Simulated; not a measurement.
# 3-layer 2H-MoSSe (2H stacking) in a perpendicular field

Wanted: the out-of-plane response of the 3-layer 2H-MoSSe (2H stacking). A positive field points along +c.

Calculated with an electronic-structure code; plane-wave DFT, PBE-D3(BJ), built-in PAW.

## Step 1: The starting structure

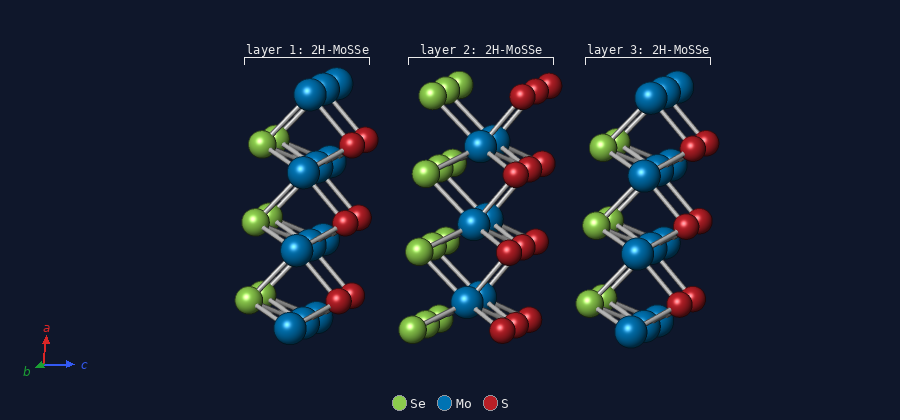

Start, viewed from the side, with the c axis across the page; selenium green, molybdenum blue, sulfur red. 3×2×1 cells are drawn. Bonds to atoms that aren't drawn are left out. Some periodic images of atoms are drawn too.

The cell holds 9 atoms: 3 Se, 3 Mo and 3 S. Its edges and angles: a = 3.250 Å, b = 3.250 Å, c = 63.579 Å, α = 90.0°, β = 90.0°, γ = 120.0°. Regions: layer 1: 2H-MoSSe, 3 atoms (1 Se, 1 Mo and 1 S); layer 2: 2H-MoSSe, 3 atoms (1 Se, 1 Mo and 1 S); layer 3: 2H-MoSSe, 3 atoms (1 Se, 1 Mo and 1 S). Vacuum lies along c.

## Step 2: Relaxation

The starting cell is a guess, so the in-plane lattice and the atoms are relaxed first, with the slab cut off from its images along the normal.

input.yaml

```yaml
crystal:
  lattice:
    - [3.25, 0.0, 0.0]
    - [-1.625, 2.8145825623, 0.0]
    - [0.0, 0.0, 63.579214136]
  atoms:
    - { symbol: Se, position: [0.3333333333, 0.6666666667, 0.3719769161] }
    - { symbol: Mo, position: [0.0, 0.0, 0.4004205747] }
    - { symbol: S, position: [0.3333333333, 0.6666666667, 0.4253445367] }
    - { symbol: Se, position: [0.0, 0.0, 0.4733161897] }
    - { symbol: Mo, position: [0.3333333333, 0.6666666667, 0.5017598484] }
    - { symbol: S, position: [0.0, 0.0, 0.5266838103] }
    - { symbol: Se, position: [0.3333333333, 0.6666666667, 0.5746554633] }
    - { symbol: Mo, position: [0.0, 0.0, 0.603099122] }
    - { symbol: S, position: [0.3333333333, 0.6666666667, 0.6280230839] }
  periodic: [true, true, false]
kpoints:
  mp_grid: { grid: [12, 12, 1] }
hamiltonian:
  xc: pbe
  dispersion: d3bj
scf:
  occupations: { method: fermi_dirac, width: 0.05 }
  convergence: { dr2_threshold: 1.0e-09 }
relax:
  f_tol: 0.004
  max_steps: 90
  cell: {}
output:
  write_potential: true
  write_density: true
  volumetric_format: npy
```

Run with:

```
$ dft run input.yaml --threads 4 --pin off --max-ram 8192MiB --backend cpu --events-out ev --progress --plain --runs-dir out
```

Numbers of over 12 decimals in the logs are rounded to 6 here.

Log:

```text
Warning: relax.cell: scf.convergence.dr2_threshold = 1e-9 eV is looser than the 1.3032200773e-10 eV advised for a relaxation that steers and ends on the stress (1e-10 eV for each atom of the cell: 9, times the square of relax.cell.stress_2d_tol = 0.05 N/m over 26.3 Å (the atoms' height at the walk's start and 5 Å past either face), 1.903e-2 GPa, over a crystal's default 0.05). What an SCF threshold leaves in a stress goes as its square root, and in the free energy as the threshold itself, and one threshold admits the most on a small cell: [figures from the program's tests cut] Set scf.convergence.dr2_threshold to 1.3032200773e-10 eV or tighter. [rest of the remark cut]
Engine: dft, aarch64-unknown-linux-gnu
Pseudopotentials: kind: paw
Pseudopotential: Se, paw, valence charge 16, recommended cutoff 420 eV (normal), Se.paw
Pseudopotential: Mo, paw, valence charge 14, recommended cutoff 420 eV (normal), Mo.paw
Pseudopotential: S, paw, valence charge 6, recommended cutoff 420 eV (normal), S.paw
Functional definition: PBE
  parameter kappa = 0.804
  parameter beta = 0.066725
  exchange = pbe_x(kappa = kappa, mu = beta*pi^2/3)
  correlation = pbe_c(beta = beta)
Crystal: 9 atoms, lattice volume = 581.584 Å³
Basis set: ecut = 420 eV, 11553 PW (Γ), exchange–correlation on 48×48×864 points (8 copies of the dense FFT grid, shifted against one another)
Bands: 65, of which v1, the nominal top of the filled ones, is band 54 counted from 1 (53 counted from 0)
Symmetry: 6 space group operations
Space group: P3m1 (ITA 156), of the structure as read, at distance tolerance 8.3e-5 Å
k-points: 19 of 144 (time reversal used)
Non-local potential: Se, projectors of the file, l = 0: 2, l = 1: 2, l = 2: 3, l = 3: 1
Non-local potential: Mo, projectors of the file, l = 0: 3, l = 1: 2, l = 2: 2, l = 3: 1
Non-local potential: S, projectors of the file, l = 0: 2, l = 1: 2, l = 2: 2
PAW form: soft (Blöchl's): semilocal exchange-correlation on the pseudo side does not see the compensation charge
PAW one-centre angular grid: Se, 590 points (default); XC on 64 Gauss nodes
PAW one-centre angular grid: Mo, 590 points (default); XC on 64 Gauss nodes
PAW one-centre angular grid: S, 110 points (default); XC on 64 Gauss nodes
Initial density: superposition of atomic densities (neutral atoms: chi_scale 0, normalization atom), corrected by the library's trained network
Initial wavefunctions: pseudopotential atomic-orbital guess
Functional: x = pbe(κ = 0.804, μ = 0.219515), c = pbe(β = 0.066725)
SCF iter   1: F=—  HF=-33991.644986 eV  |F-HF|=—  |Δ(HF+E_count)|=         —  Δρ=3.63e-3  dr2=3.42e-1  ethr=1.77e-3  ⟨swp⟩=12.9  Hψ=6918  notcnv=0
preconditioner: auto → Resta (q_TF=auto, 2.061 Å⁻¹)  ε∞=3.3  [insulator: Δε(μ)=0.502 eV  Ē_g=7.439 eV  σ=0.050 eV  W_gap=0.98  n_scr=40 (ndim 8)  ℏωp=11.3 eV  f_vac=0.688  D(μ)=0.02/eV (n_scr^D=0)  ε∞_Penn≈3.3  vacuum switching on, ρ_ref=4.0e-3 e/Å³]
SCF iter   2: F=—  HF=-33991.668258 eV  |F-HF|=—  |Δ(HF+E_count)|=   2.33e-2  Δρ=3.49e-3  dr2=5.76e-1  ethr=3.17e-4  ⟨swp⟩=4.3  Hψ=2676  notcnv=0  defer=50
SCF iter   3: F=—  HF=-33991.627632 eV  |F-HF|=—  |Δ(HF+E_count)|=   4.06e-2  Δρ=1.51e-3  dr2=9.78e-3  ethr=3.17e-4  ⟨swp⟩=3.2  Hψ=2101  notcnv=0  defer=47
SCF iter   4: F=—  HF=-33991.632541 eV  |F-HF|=—  |Δ(HF+E_count)|=   4.91e-3  Δρ=5.33e-4  dr2=6.84e-3  ethr=9.05e-6  ⟨swp⟩=3.8  Hψ=3083  notcnv=0  defer=35
SCF iter   5: F=—  HF=-33991.632276 eV  |F-HF|=—  |Δ(HF+E_count)|=   2.65e-4  Δρ=2.60e-4  dr2=5.26e-3  ethr=6.33e-6  ⟨swp⟩=2.7  Hψ=1676  notcnv=0  defer=35
SCF iter   6: F=—  HF=-33991.632634 eV  |F-HF|=—  |Δ(HF+E_count)|=   3.58e-4  Δρ=3.70e-4  dr2=7.64e-3  ethr=4.87e-6  ⟨swp⟩=2.9  Hψ=1701  notcnv=0  defer=35
SCF iter   7: F=—  HF=-33991.632419 eV  |F-HF|=—  |Δ(HF+E_count)|=   2.15e-4  Δρ=1.94e-4  dr2=3.69e-3  ethr=4.87e-6  ⟨swp⟩=1.7  Hψ=1497  notcnv=0  defer=35
SCF iter   8: F=—  HF=-33991.632270 eV  |F-HF|=—  |Δ(HF+E_count)|=   1.48e-4  Δρ=7.41e-5  dr2=8.38e-4  ethr=3.42e-6  ⟨swp⟩=1.7  Hψ=1397  notcnv=0  defer=35
SCF iter   9: F=—  HF=-33991.632231 eV  |F-HF|=—  |Δ(HF+E_count)|=   3.97e-5  Δρ=2.30e-5  dr2=5.12e-5  ethr=7.76e-7  ⟨swp⟩=1.9  Hψ=1673  notcnv=0  defer=35
SCF iter  10: F=—  HF=-33991.632182 eV  |F-HF|=—  |Δ(HF+E_count)|=   4.90e-5  Δρ=9.83e-6  dr2=3.29e-6  ethr=4.74e-8  ⟨swp⟩=2.7  Hψ=2003  notcnv=0  defer=33
SCF iter  11: F=—  HF=-33991.632187 eV  |F-HF|=—  |Δ(HF+E_count)|=   5.37e-6  Δρ=6.50e-6  dr2=7.16e-7  ethr=3.05e-9  ⟨swp⟩=2.7  Hψ=2108  notcnv=0  defer=33
SCF iter  12: F=—  HF=-33991.632187 eV  |F-HF|=—  |Δ(HF+E_count)|=   7.03e-8  Δρ=2.95e-6  dr2=1.70e-7  ethr=6.63e-10  ⟨swp⟩=3.2  Hψ=2174  notcnv=0  defer=33
SCF iter  13: F=—  HF=-33991.632187 eV  |F-HF|=—  |Δ(HF+E_count)|=   3.68e-9  Δρ=1.46e-6  dr2=7.88e-8  ethr=1.58e-10  ⟨swp⟩=2.7  Hψ=2288  notcnv=0  defer=33
SCF iter  14: F=—  HF=-33991.632187 eV  |F-HF|=—  |Δ(HF+E_count)|=   3.00e-9  Δρ=9.27e-7  dr2=5.96e-9  ethr=7.30e-11  ⟨swp⟩=2.5  Hψ=1711  notcnv=0  defer=33
SCF iter  15: F=—  HF=-33991.632187 eV  |F-HF|=—  |Δ(HF+E_count)|=   4.46e-9  Δρ=3.53e-7  dr2=1.74e-9  ethr=5.51e-12  ⟨swp⟩=3.2  Hψ=2590  notcnv=0  defer=33
SCF iter  16: F=-33991.632187 eV  HF=-33991.632187 eV  |F-HF|=1.48e-9  |Δ(HF+E_count)|=  5.89e-10  Δρ=1.84e-7  dr2=2.68e-10  ethr=1.00e-12  ⟨swp⟩=11.3  Hψ=8543  notcnv=0
SCF 1 converged in 16 iterations: F = -33991.632187 eV  dr2 = 2.68e-10
  greatest PAW one-centre occupation: 1.000 electrons in one spin orbital (limit 2), on the Se atom at site 3 (counted from 0), in its partial waves of l = 2
relax step   1: F+E_penalty+E_count = -33991.63218713 eV  Δ(F+E_penalty+E_count) = +0.000e0 eV  max|allowed force component| = 1.538e0 eV/Å  Δτ_max = 0.0000 Å  P = -12.686 N/m  Ω = 581.584 Å³  fix = [c, alpha, beta]  reactions: c +0.000 N/m  (16 SCF iters, accepted)
Crystal: 9 atoms, lattice volume = 571.730 Å³
Basis set: ecut = 420 eV, 11361 PW (Γ), exchange–correlation on 48×48×864 points (8 copies of the dense FFT grid, shifted against one another)
Initial density: handed on by an earlier stage of this run
Initial wavefunctions: those handed on with the density
iter 1 solved again at ethr=4.87e-4 eV; its pass at ethr=3.10e-3 eV (dr2=5.26e-1 eV) is discarded
SCF iter   1: F=—  HF=-33991.652099 eV  |F-HF|=—  |Δ(HF+E_count)|=         —  Δρ=7.28e-3  dr2=5.39e-1  ethr=4.87e-4  ⟨swp⟩=2.3  Hψ=8022  notcnv=0  defer=1
preconditioner: auto → LDOS  [metal: Δε(μ)=0.064 eV  Ē_g=7.992 eV  σ=0.050 eV  W_gap=0.31  n_scr=40 (ndim 8)  ℏωp=11.4 eV  f_vac=0.695  D(μ)=0.42/eV (n_scr^D=6)  β→1.0]
[...]
SCF 3 converged in 16 iterations: F = -33992.025793 eV  dr2 = 3.70e-10
  Residual-converged pass: ⟨swp⟩=1.1  Hψ=1313  notcnv=0  max |occ|·‖R‖ = 7.0e-9 eV (tolerance 1.0e-8 eV)  dr2=3.70e-10  dr2_onsite=7.62e-11  max |Δocc| = 2.7e-13
  greatest PAW one-centre occupation: 1.000 electrons in one spin orbital (limit 2), on the Se atom at site 6 (counted from 0), in its partial waves of l = 2
relax step   3: F+E_penalty+E_count = -33992.02579340 eV  Δ(F+E_penalty+E_count) = -3.936e-1 eV  max|allowed force component| = 3.246e-1 eV/Å  Δτ_max = 0.0966 Å  P = -1.544 N/m  Ω = 567.688 Å³  energy of the carried Pulay correction = +4.724e-4 eV  fix = [c, alpha, beta]  reactions: c -0.000 N/m  (16 SCF iters, accepted)
[...]
relax step   4: F+E_penalty+E_count = -33992.04840043 eV  Δ(F+E_penalty+E_count) = -2.261e-2 eV  max|allowed force component| = 8.395e-2 eV/Å  Δτ_max = 0.0965 Å  P = -0.143 N/m  Ω = 569.268 Å³  energy of the carried Pulay correction = +4.181e-4 eV  fix = [c, alpha, beta]  reactions: c -0.000 N/m  (16 SCF iters, accepted)
[...]
relax step   5: F+E_penalty+E_count = -33992.05566139 eV  Δ(F+E_penalty+E_count) = -7.261e-3 eV  max|allowed force component| = 1.434e-2 eV/Å  Δτ_max = 0.0758 Å  P = -0.179 N/m  Ω = 568.892 Å³  energy of the carried Pulay correction = +4.310e-4 eV  fix = [c, alpha, beta]  reactions: c -0.000 N/m  (17 SCF iters, accepted)
[...]
relax step   6: F+E_penalty+E_count = -33992.05714632 eV  Δ(F+E_penalty+E_count) = -1.485e-3 eV  max|allowed force component| = 7.583e-3 eV/Å  Δτ_max = 0.0380 Å  P = +0.077 N/m  Ω = 568.425 Å³  energy of the carried Pulay correction = +4.470e-4 eV  fix = [c, alpha, beta]  reactions: c +0.000 N/m  (15 SCF iters, accepted)
[...]
relax step   7: F+E_penalty+E_count = -33992.05726696 eV  Δ(F+E_penalty+E_count) = -1.206e-4 eV  max|allowed force component| = 1.452e-2 eV/Å  Δτ_max = 0.0185 Å  P = -0.024 N/m  Ω = 568.570 Å³  energy of the carried Pulay correction = +4.421e-4 eV  fix = [c, alpha, beta]  reactions: c -0.000 N/m  (14 SCF iters, accepted)
[...]
relax step   8: F+E_penalty+E_count = -33992.05728734 eV  Δ(F+E_penalty+E_count) = -2.038e-5 eV  max|allowed force component| = 6.127e-4 eV/Å  Δτ_max = 0.0028 Å  P = -0.010 N/m  Ω = 568.676 Å³  energy of the carried Pulay correction = +4.384e-4 eV  fix = [c, alpha, beta]  reactions: c -0.000 N/m  (12 SCF iters, accepted)
Initial wavefunctions: pseudopotential atomic-orbital guess (no wavefunctions were taken with the density)
iter 1 solved again at ethr=1.66e-7 eV; its pass at ethr=3.10e-3 eV (dr2=1.79e-4 eV) is discarded
SCF iter   1: F=—  HF=-33992.056802 eV  |F-HF|=—  |Δ(HF+E_count)|=         —  Δρ=1.66e-5  dr2=2.35e-7  ethr=1.66e-7  ⟨swp⟩=6.7  Hψ=13289  notcnv=0
SCF iter   2: F=—  HF=-33992.056809 eV  |F-HF|=—  |Δ(HF+E_count)|=   6.93e-6  Δρ=3.02e-6  dr2=7.98e-8  ethr=2.18e-10  ⟨swp⟩=5.1  Hψ=3843  notcnv=0
SCF iter   3: F=—  HF=-33992.056809 eV  |F-HF|=—  |Δ(HF+E_count)|=   2.98e-8  Δρ=2.07e-6  dr2=1.25e-7  ethr=7.39e-11  ⟨swp⟩=3.0  Hψ=2691  notcnv=0
SCF iter   4: F=—  HF=-33992.056809 eV  |F-HF|=—  |Δ(HF+E_count)|=   1.01e-8  Δρ=1.43e-6  dr2=3.79e-8  ethr=7.39e-11  ⟨swp⟩=2.8  Hψ=2055  notcnv=0
SCF iter   5: F=—  HF=-33992.056809 eV  |F-HF|=—  |Δ(HF+E_count)|=   3.37e-9  Δρ=5.56e-7  dr2=4.21e-9  ethr=3.51e-11  ⟨swp⟩=2.6  Hψ=1670  notcnv=0
SCF iter   6: F=—  HF=-33992.056809 eV  |F-HF|=—  |Δ(HF+E_count)|=  8.51e-10  Δρ=1.70e-7  dr2=1.48e-9  ethr=3.90e-12  ⟨swp⟩=3.4  Hψ=2734  notcnv=0
SCF iter   7: F=-33992.056809 eV  HF=-33992.056809 eV  |F-HF|=2.40e-10  |Δ(HF+E_count)|=  4.29e-10  Δρ=8.87e-8  dr2=1.26e-10  ethr=1.00e-12  ⟨swp⟩=14.4  Hψ=9207  notcnv=0
SCF 9 converged in 7 iterations: F = -33992.056809 eV  dr2 = 1.26e-10
relax step   9: F+E_penalty+E_count = -33992.05680885 eV  Δ(F+E_penalty+E_count) = +4.785e-4 eV  max|allowed force component| = 6.072e-4 eV/Å  Δτ_max = 0.0000 Å  P = -0.006 N/m  Ω = 568.676 Å³  fix = [c, alpha, beta]  reactions: c -0.000 N/m  stress off target by 5.68e-3 N/m on what of the cell is left free  SCF on the basis re-selected at this cell (its energy is not comparable with the rows above)  (7 SCF iters)
basis re-selected at this cell: Δ(F+E_penalty+E_count) = +4.785e-4 eV, ΔP = +0.004 N/m vs the last step (what re-selecting the basis moved, of the pressure what is left beyond the Pulay correction that the steps carried, after the strain that the cell walked since its last selection, with what the two solves' SCF thresholds leave and, on support functions, any second-order correction that the steps lacked; it is no m [...]
SCF converged after 7 iterations
Free energy (F): -33992.056809 eV
Harris-Foulkes:  -33992.056809 eV  (|F-HF|=2.40e-10)
Internal energy: -33992.055429 eV  (E = F + TS)
E sigma→0 (E₀):  -33992.056119 eV
Entropy (-TS):   -0.001380 eV (-0.153 meV/atom)
Fermi energy:    -4.748642 eV
--- Per-component energies (eV) ---
  E_band       = -3291.841592
  E_kinetic    = 2005.467838
  E_local      = -1175918.404684  (includes V_loc(G=0)·N_el)
  E_nonlocal   = -1273.233553
  E_hartree    = 586466.368432
  E_xc         = -1158.053535
  E_vxc        = -1248.903562  (∫ρ·V_xc dr)
  E_paw        = -17138.394650  (= ΣΔE_a)
  E_vpaw       = 210.496234  (= ΣTr[D̂ρ^β])
  E_aug_tail   = -0.001671  (compensation charges beyond the density's cutoff)
  E_ewald      = 573027.933187
  E_disp       = -3.736793  (pairwise vdW)
  E_smearing   = -0.001380  (= −TS)
  E_closure    = -0.000000  (closes the sum)
  Σ components = -33992.056809   (vs F -33992.056809, Δ=0.00e0)
--- Forces (eV/Å), atoms counted from 1 ---
  atom   1  Se     0.00000000     0.00000000    -0.00018130
  atom   2  Mo    -0.00000000     0.00000000     0.00060743
  atom   3  S      0.00000000     0.00000000    -0.00027888
  atom   4  Se     0.00000000    -0.00000000    -0.00060089
  atom   5  Mo    -0.00000000    -0.00000000     0.00018963
  atom   6  S      0.00000000    -0.00000000     0.00027491
  atom   7  Se     0.00000000     0.00000000    -0.00027100
  atom   8  Mo    -0.00000000     0.00000000    -0.00003393
  atom   9  S     -0.00000000     0.00000000     0.00029577
  max |Σ_I F_I| component: 1.74e-6 eV/Å
--- 2D stress c σ (N/m, compression-positive) ---
       -0.005678       0.000000       0.000000
        0.000000      -0.005678       0.000000
        0.000000       0.000000      -0.000000
  P = ½ c Tr σ = -0.0057 N/m
--- Band table (eV; the first three rows and the last of 19) ---
  k-point 0: bands = [... 50 lower, -6.1595, -5.8029, -5.3794, -4.8434, -3.3606, -3.3606, -3.0007, -3.0007, ... 7 higher]
  k-point 1: bands = [... 50 lower, -6.2395, -5.7946, -5.4106, -4.9734, -3.5127, -3.3658, -3.2925, -3.0492, ... 7 higher]
  k-point 2: bands = [... 50 lower, -6.3956, -6.1370, -5.6870, -5.3038, -4.0513, -3.6079, -3.5331, -3.1853, ... 7 higher]
  k-point 18: bands = [... 50 lower, -7.1505, -6.2341, -5.6551, -5.0298, -4.5414, -3.9535, -3.5713, -3.3363, ... 7 higher]
  the weakly bound empty levels are not read free of the cell's end (no_gap_told)
--- Relaxed structure (8 steps of the walk, 7 accepted, 1 SCFs on fresh bases) ---
  F+E_penalty+E_count = -33992.05680885 eV   max|allowed force component| = 6.072e-4 eV/Å   (the final SCF, on the basis selected at the relaxed cell)
  cell:  # Å, volume = 568.6758 Å³
    - [3.213731, 0, 0]
    - [-1.606865, 2.783172, 0]
    - [0, 0, 63.579214136]
  atoms:
    - { symbol: Se, position: [0.333333, 0.666667, 0.376957] }
    - { symbol: Mo, position: [0, -2.17018904013385e-17, 0.403850] }
    - { symbol: S, position: [0.333333, 0.666667, 0.427958] }
    - { symbol: Se, position: [0, -2.17018904013385e-17, 0.474658] }
    - { symbol: Mo, position: [0.333333, 0.666667, 0.501523] }
    - { symbol: S, position: [0, -2.17018904013385e-17, 0.525616] }
    - { symbol: Se, position: [0.333333, 0.666667, 0.572277] }
    - { symbol: Mo, position: [0, -2.17018904013385e-17, 0.599157] }
    - { symbol: S, position: [0.333333, 0.666667, 0.623283] }
```

It took 7.3 min on 4 threads of Arm Neoverse N1, shared host; peak memory 1.5 GiB.

Relaxation path:

| step | energy less that of the first step (eV) | largest force component (eV/Å) | volume (Å³) |
| --- | --- | --- | --- |
| 1 | 0.0000 | 1.5375 | 581.58 |
| 2 | 0.0553 | 2.3707 | 571.73 |
| 3 | -0.3936 | 0.3246 | 567.69 |
| 4 | -0.4162 | 0.0840 | 569.27 |
| 5 | -0.4235 | 0.0143 | 568.89 |
| 6 | -0.4250 | 0.0076 | 568.42 |
| 7 | -0.4251 | 0.0145 | 568.57 |
| 8 | -0.4251 | 0.0006 | 568.68 |
| 9* | -0.4246 | 0.0006 | 568.68 |

Relaxation steps marked * repeat the geometry before them on a plane-wave basis chosen anew for their cell, so energy and pressure can jump there. Relaxation step 2 was tried and not accepted.

Forces are held to the 6 operations that the run works with; a distortion that breaks them can't arise in this run.

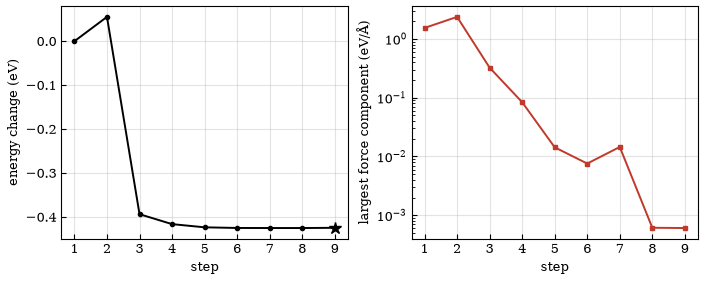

Energy and largest force along the relaxation. Stars mark steps on a basis chosen anew.

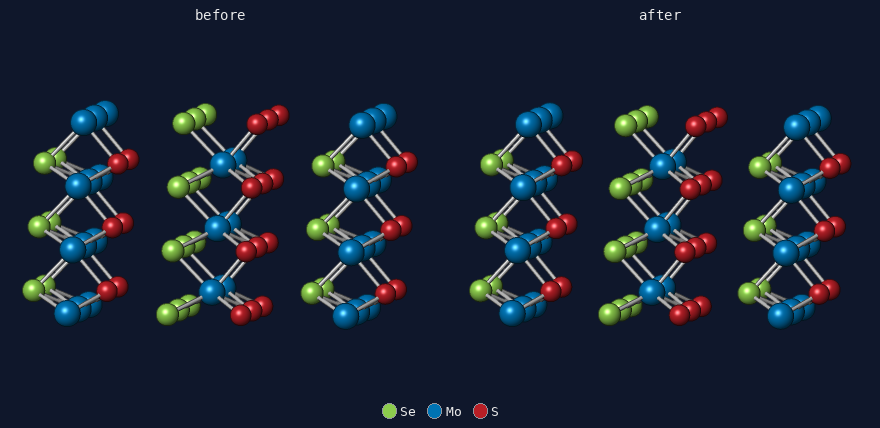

Before and after, at one scale. Bonds to atoms that aren't drawn are left out.

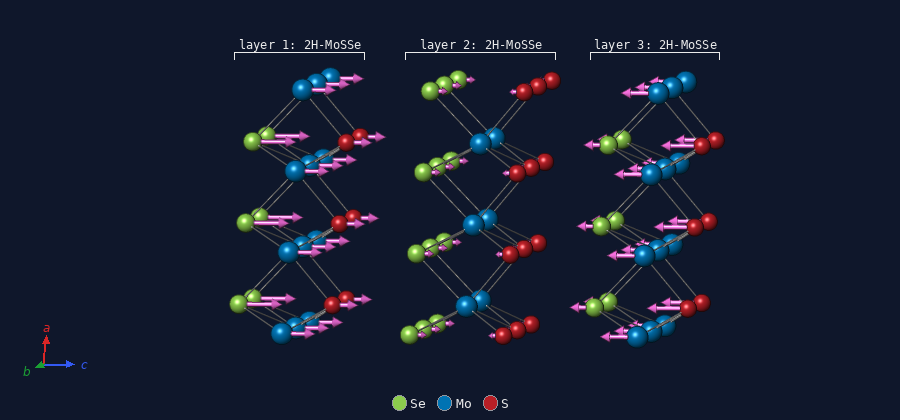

Displacements in the relaxation, exaggerated, measured against the changing cell; the longest in the cell stands for 0.32 Å. Bonds to atoms that aren't drawn are left out. 3×2×1 cells are drawn. Some periodic images of atoms are drawn too.

| cell as run | before | after | change |
| --- | --- | --- | --- |
| a (Å) | 3.250 | 3.214 | -1.1 % |
| b (Å) | 3.250 | 3.214 | -1.1 % |

The atoms that moved most (Å, along periodic axes as changes of fractional coordinates times the final cell, across vacuum about the mean position):

| atom | dx | dy | dz | length |
| --- | --- | --- | --- | --- |
| Se1 | 0.000 | 0.000 | 0.317 | 0.317 |
| S9 | 0.000 | 0.000 | -0.301 | 0.301 |
| Mo8 | 0.000 | 0.000 | -0.251 | 0.251 |
| Mo2 | 0.000 | 0.000 | 0.218 | 0.218 |
| S3 | 0.000 | 0.000 | 0.166 | 0.166 |
| Se7 | 0.000 | 0.000 | -0.151 | 0.151 |
| Se4 | 0.000 | 0.000 | 0.085 | 0.085 |
| S6 | 0.000 | 0.000 | -0.068 | 0.068 |

Final coordinates:

```cif
data_structure
_symmetry_space_group_name_H-M 'P 1'
_symmetry_Int_Tables_number 1
_cell_length_a 3.2137
_cell_length_b 3.2137
_cell_length_c 63.5792
_cell_angle_alpha 90.000
_cell_angle_beta 90.000
_cell_angle_gamma 120.000
_cell_volume 568.68
loop_
_atom_site_label
_atom_site_type_symbol
_atom_site_fract_x
_atom_site_fract_y
_atom_site_fract_z
_atom_site_occupancy
Se1 Se 0.33333 0.66667 0.37696 1
Mo2 Mo 0.00000 0.00000 0.40385 1
S3 S 0.33333 0.66667 0.42796 1
Se4 Se 0.00000 0.00000 0.47466 1
Mo5 Mo 0.33333 0.66667 0.50152 1
S6 S 0.00000 0.00000 0.52562 1
Se7 Se 0.33333 0.66667 0.57228 1
Mo8 Mo 0.00000 0.00000 0.59916 1
S9 S 0.33333 0.66667 0.62328 1
```

Numbers from this step:

```
energy at zero smearing : -33992.0561 eV
```

The lattice constant a goes from 3.250 to 3.214 Å.

(Part 1 of 3 ends here.)

[Logs are printed without paths, hosts, clocks, repeated set-up lines and the standing remarks that a program may print on its own settings, such as how far it seeks lower states.]

[Hosts, paths, dates, database ids (printed as entryN), source tags and the programs' standing remarks are cut or masked in the printed files.]

[Maps of the electrostatic potential energy from the program leave out the sawtooth potential of an applied field or a dipole correction, so their vacuum need not be flat; planar profiles and work functions include it.]
